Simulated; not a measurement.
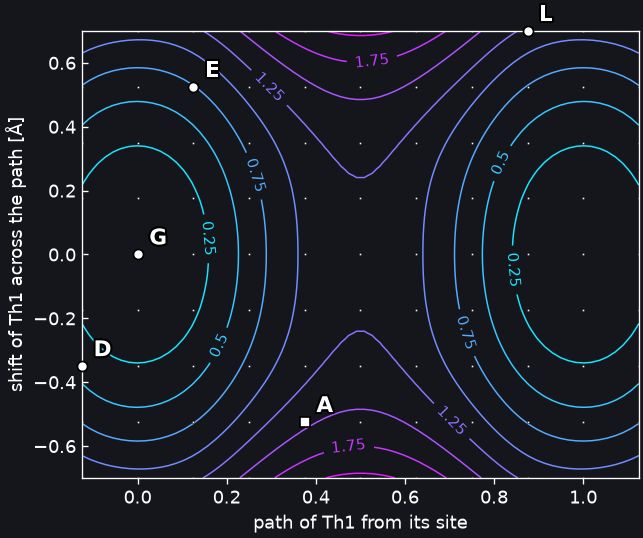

Th (Fm-3m phase) with one Th vacancy (7 atoms in the cell). An atom moved over a plane that holds its own site and a neighbouring vacancy (x, y and z along the cube axes). Coordinates scanned: (1) path of Th1 from its site (0) to the vacancy (1), 3.566 Å; (2) shift of Th1 across the path, along the Cartesian direction [−1 1 0]. Nothing is relaxed (all other atoms held at the sites of the perfect crystal). The grid has 11 × 9 points; 25 points were computed and 74 follow by symmetry. Points are written as (first, second). Energies: eV per cell, counted from the lowest grid point. Level of theory: DFT PBE, scalar-relativistic, plane waves, PAW. Settings: cutoff 420 eV, k-mesh 6×6×6, gaussian smearing 0.15 eV, no spin polarisation.

In the figure: contour lines labelled in eV, dots at the grid points, lettered points. Between grid points the surface is interpolated.

Q: Is G the lowest point of the computed grid?

A: Yes. G, at (0.000, 0.000 Å) [nearest 10 Th at 3.57 Å], has the lowest energy of the grid.

Q: What kind of point is each of A, E, G: minimum, saddle, maximum or slope?

A: A: on a slope; E: on a slope; G: minimum. (In these two coordinates alone; a stationary point may lie a little off the grid point.)

Q: Rank the lettered points by energy, lowest first.

A: G (0.00 eV), D (0.41 eV), E (0.74 eV), L (1.20 eV), A (1.45 eV).

Run time: the run behind this (7 atoms in its input) took 10 min of wall time on 4 threads of Arm Neoverse V1. The command was `dft run input.yaml --threads 4 --pin off --max-ram 10240MiB --backend cpu --events-out ev --progress --plain --runs-dir out`. The host was shared, and the program was a development build.
